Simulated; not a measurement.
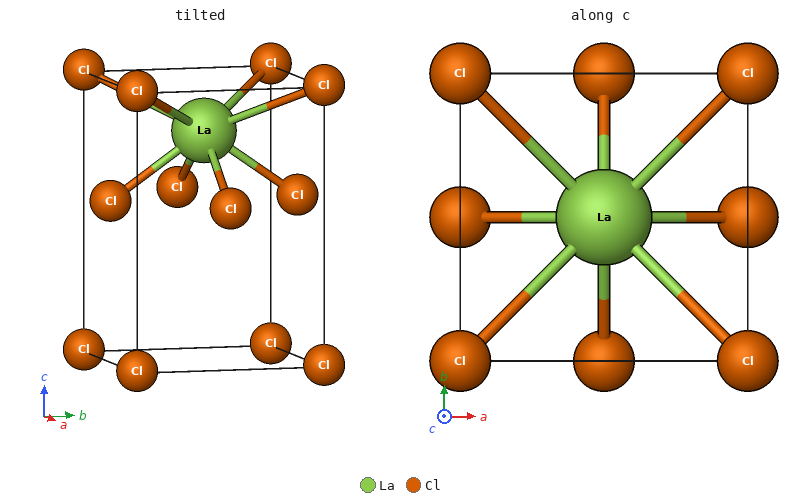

View slightly off an axis and along the c axis, drawn as a ball-and-stick model. The lines enclose the conventional unit cell; boundary atoms appear with their images. Cell: a = 4.50 Å, b = 4.50 Å, c = 6.52 Å, α = 90.00°, β = 90.00°, γ = 90.00°.

The cell started as a random cell made by a generator, so it need not be a real form of the compound. Earlier steps of the study, as a rule a relaxation of our own, may have changed the cell and positions, so they can lie some per cent off the listed ones. It was the input of a calculation with the program.

Question: Notes on the structure:

Answer: It has the composition LaCl3. Space group: P4mm (No. 99). Lattice: primitive tetragonal. Cell content: 1 La, 3 Cl, that is 1 formula unit. The numbers of neighbours within bonding distance are La 8 and Cl 2 to 4 (mean 2.7).

The numbers come from an electronic-structure code, DFT PBE, scalar-relativistic, plane waves, PAW, using 420 eV cutoff, 6×6×4 k-points, Gaussian smearing of 0.02 eV, no spin polarisation.

Question: Classify it as metallic or gapped, with the value.

Answer: A semiconductor at this level, with a gap of 2.25 eV, indirect.

Question: What does a Bader analysis give?

Answer: La +2.04 e; Cl -0.78 to -0.63 e.

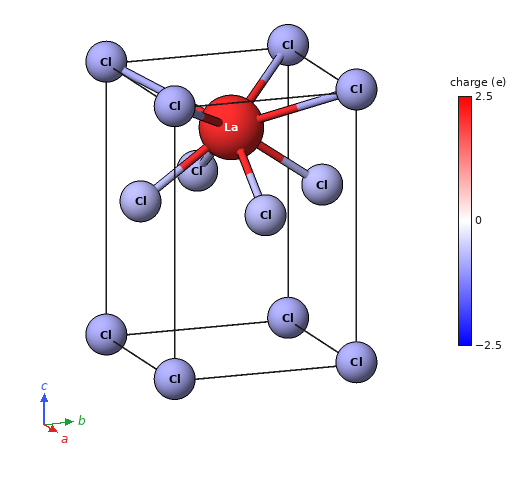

The atoms coloured by those charges. The run's cell of 4 atoms is drawn.

Question: Is this the optimised geometry for these settings?

Answer: Yes. The largest force is 0.01 eV/Å. The pressure is 0.0 GPa, close to zero.

The PBE single point behind this (4 atoms in its input) needed 47 s of wall time on one thread of Intel Xeon at 2.7 GHz, with a peak memory of 0.54 GiB. The command was `dft run input.yaml --threads 1 --pin off --max-ram 2560MiB --backend cpu --events-out ev --progress --plain --runs-dir out`. The host was shared, and the program was a development build.
